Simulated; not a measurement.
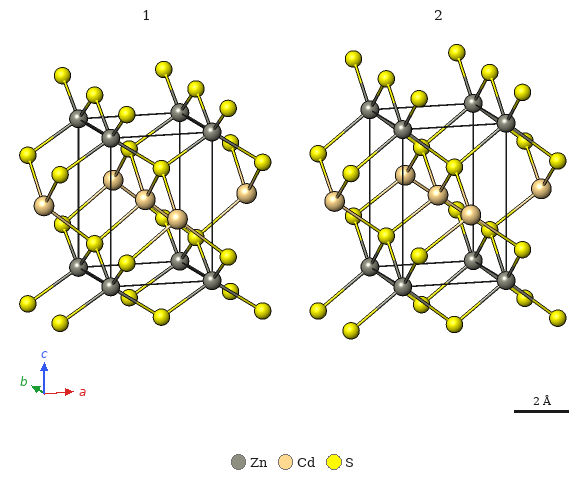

Two geometries of solid ZnCdS₂ (a generated structure, set up in P-4m2) (coarse preliminary run), drawn at one scale. One is the start of a relaxation, the other its converged end. Style: ball-and-stick. Shown: the cell of the calculation, slightly off an axis.

All numbers below come from an electronic-structure code, DFT PBE, scalar-relativistic, plane waves, PAW. Set-up: plane-wave cutoff 420 eV; k-point mesh 4 × 4 × 4; occupations gaussian; smearing width 0.1 eV; no spin polarisation; cell and atoms relaxed; force threshold 0.04 eV/Å; at most 70 steps.

Q: Which one is relaxed?

A: Structure 1 is the relaxed one. The largest moves relative to the cell, 0.20 Å, are those of S atoms. Cd and Zn stay in place. The drawn cell changes as follows: a = b 4.092 → 4.011 Å (−2.0 %), c 6.046 → 5.713 Å (−5.5 %); the volume changes by −9.2 %. Near-neighbour distances that change, for instance: S–Zn 2.578 → 2.381 Å, Cd–S 2.510 → 2.549 Å. Among the angles between lasting bonds that change: S–Zn–S 105.0° → 114.8°, Zn–S–Zn 105.0° → 114.8°, Cd–S–Cd 109.2° → 103.8°. The space group stays P-4m2 (No. 115). After 3 accepted moves (4 points after the start) the energy has fallen by 0.477 eV per cell of the calculation. Largest force component: 1.6 eV/Å at the start, 0.0059 eV/Å at the end. Pressure: −3.35 GPa at the start and −0.03 GPa at the end. At 1 point the geometry stayed and the basis and grid were re-selected for the new cell (energy shift of 2.5 meV per cell of the calculation at most each time).

Time and hardware: the PBE cell relaxation behind this (4 atoms in its input) took 17 s (wall time) on one thread of Intel Xeon Platinum 8488C (Sapphire Rapids), with a peak memory of 0.43 GiB. Command: `dft run input.yaml --threads 1 --pin off --max-ram 2560MiB --backend cpu --events-out ev --progress --plain --runs-dir out`. The host was shared with other jobs. The program was a development build.
